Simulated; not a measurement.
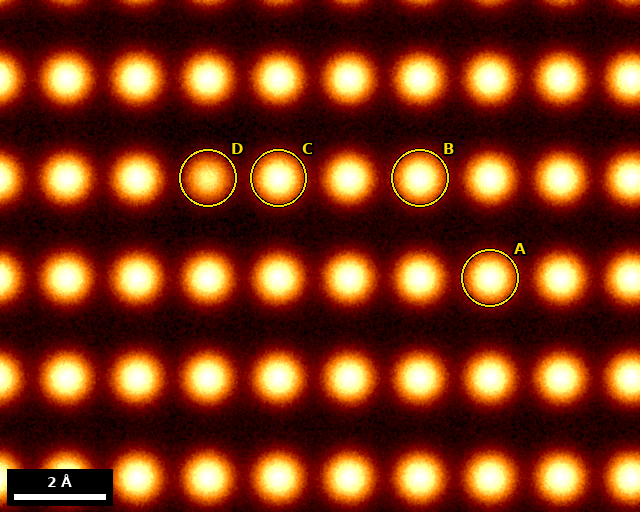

Z-contrast image of Pd (Im-3m, No. 229) along [110]. Simulation: incoherent imaging, intensity Z^1.8 per atom, probe width 0.71 Å, thin sample. The probe carries 25 % of its weight in a tail 2.5 times as wide. The display is stretched by a gamma of 0.65; percentages refer to the linear signal. Shot noise was added.

The sample is 3 repeats (13.1 Å) thick. One point defect was put into the perfect crystal, without relaxing the atoms around it. Brightness is counted from the darkest point of the image. Host structure: a calculation's starting geometry; the starting structure was generated, so it need not be a known form of this composition.

### Which ringed column holds the defect, and does it scatter more or less than its equals?

D; it scatters less. The column holds 3 atoms (Pd) through the sample, and one Pd atom is missing, so its peak drops to about 65 % of that of its equals.

Time and hardware: the PBE single point behind this took 0.86 s of wall time on 4 threads (processor not recorded). The program was a development build.
